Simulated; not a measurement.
```
Ta O
1.0
     3.04401    0.00000    0.00000
    -1.52201    2.63619    0.00000
     0.00000    0.00000    5.67780
Ta O
1 2
Cartesian
  0.0000 0.0000 0.0000
  0.0000 1.7575 1.1194
  1.5220 0.8787 4.5584
```

Space group P-3m1; started from the cadmium iodide (1T) prototype, which need not be the ambient phase; the program warned that a starting moment wasn't kept; spin-polarised, but the moments vanished.

Method: DFT PBE, scalar-relativistic, plane waves, PAW.

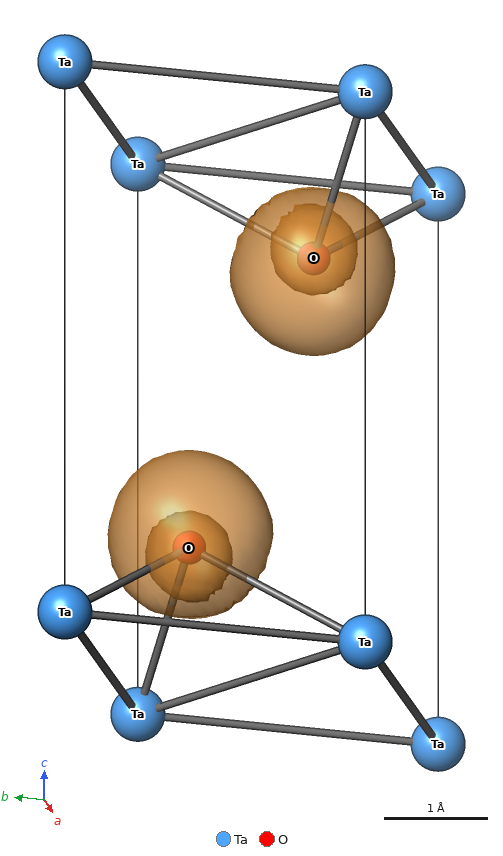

TaO₂. Isosurface of the ELF at 0.75 (orange), seen at an oblique angle. Core shells and regions of very low density are left out. Sticks mark near contacts.

In a PAW calculation such maps are meaningful between the atoms, not at the nuclei.

Where are the electrons localised?

Answer. At this value the surface marks out two regions wrapped around O (the valence shell of each), counted in one cell of 3 atoms. Regions shared between cells count once. Profiles from the grid: Ta–O (2.08 Å): the ELF peaks at about 0.80 in the valence shell of O, 0.6 Å from its nucleus, and drops to about 0.20 between the two atoms; no localised pair shows between them. Ta–Ta (3.04 Å): the ELF is about 0.15 at the midpoint: no localised pair shows between them.

Metal or insulator at this level of theory?

Answer. It has no gap at the Fermi level in this calculation; for some compounds with open d or f shells that is a failure of the functional, or of the magnetic order tried, and not a property.

The PBE cell relaxation behind this (3 atoms in its input) took 11 min of wall time on one thread of Intel Xeon Platinum 8259CL (Skylake/Cascade Lake), with a peak memory of 0.67 GiB. Command: `dft run input.yaml --threads 1 --pin off --max-ram 2560MiB --backend cpu --events-out ev --progress --plain --runs-dir out`. The host was shared, so the time is rough. The program was a development build.
